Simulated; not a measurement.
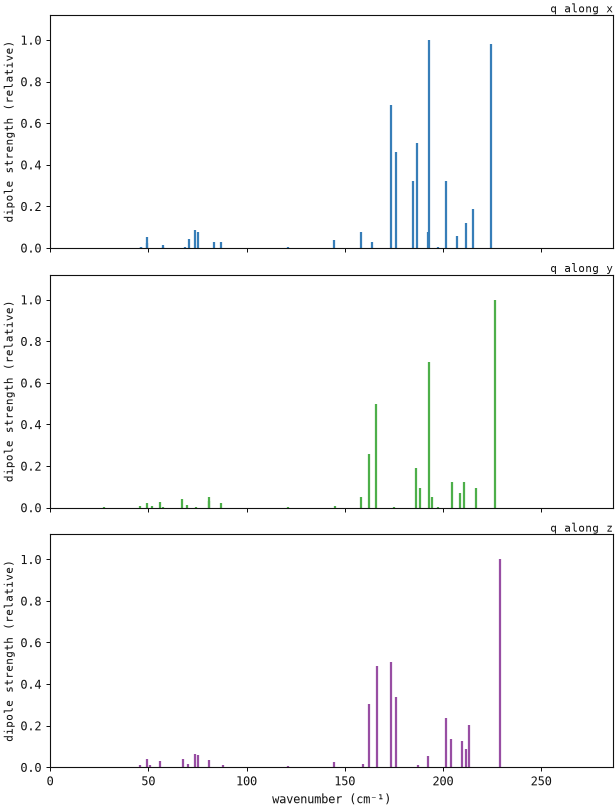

Method: optical phonons of an insulator on the approach to the zone centre along x, y and z with the field of polar modes, imaginary frequencies are negative; plane waves with PAW datasets. Level: PBE, no spin polarisation.

- wave cutoff: 420 eV
- k mesh: 4×4×4
- occupations: fixed
- pressure: 0 GPa

Starting cell:
```
CELL_PARAMETERS angstrom
7.82470 0.00000 0.00050
0.00000 6.60920 0.00000
-1.22547 0.00000 7.76758
ATOMIC_POSITIONS crystal
Zn 0.35924 0.27248 0.05436
Zn 0.64076 0.77248 0.94564
Zn 0.04344 0.97394 0.34794
Zn 0.95656 0.47394 0.65206
Br 0.60107 0.50960 0.15134
Br 0.39893 0.00960 0.84866
Br 0.32915 0.12070 0.33425
Br 0.11875 0.49777 0.94400
Br 0.88125 0.99777 0.05600
Br 0.67085 0.62070 0.66575
Br 0.88441 0.12561 0.55866
Br 0.11559 0.62561 0.44134
```

Polar optical modes, transverse and longitudinal, for each direction of approach to the zone centre for ZnBr₂, space group P2_1 (No. 4) (cell built by us, not taken from a database). Each panel is scaled to its strongest line.

Input file:
```
crystal:
  lattice:
    - [7.8246985261, 0.0, 0.0005011784]
    - [0.0, 6.6092006848, 0.0]
    - [-1.2254703115, 0.0, 7.767580207]
  atoms:
    - { symbol: Zn, position: [0.3592448166, 0.2724845491, 0.0543555262] }
    - { symbol: Zn, position: [0.6407551834, 0.7724845491, 0.9456444738] }
    - { symbol: Zn, position: [0.0434382449, 0.9739411113, 0.3479422419] }
    - { symbol: Zn, position: [0.9565617551, 0.4739411113, 0.6520577581] }
    - { symbol: Br, position: [0.6010710454, 0.5096034378, 0.1513367426] }
    - { symbol: Br, position: [0.3989289546, 0.0096034378, 0.8486632574] }
    - { symbol: Br, position: [0.3291514904, 0.1206978202, 0.334249613] }
    - { symbol: Br, position: [0.1187468414, 0.4977659072, 0.9439995625] }
    - { symbol: Br, position: [0.8812531586, 0.9977659072, 0.0560004375] }
    - { symbol: Br, position: [0.6708485096, 0.6206978202, 0.665750387] }
    - { symbol: Br, position: [0.8844139661, 0.1256051744, 0.5586642505] }
    - { symbol: Br, position: [0.1155860339, 0.6256051744, 0.4413357495] }
basis:
  ecutwfc: 420
kpoints:
  mp_grid: { grid: [4, 4, 4] }
hamiltonian:
  xc: pbe
scf:
  occupations: { method: fixed }
output:
  eigenvalues: true
phonons:
  method: dfpt
  dielectric: true
  rigid_motions: translations
```

Run as:
```bash
dft run input.yaml --threads 4 --pin off --max-ram 8192MiB --backend cpu --events-out ev --progress --plain --runs-dir out
```

Time and hardware: the PBE phonon run behind this took 13 min of wall time on 4 threads of Arm Neoverse V2, with a peak memory of 5 GiB. The host was shared, so the time is rough. The program was a development build.
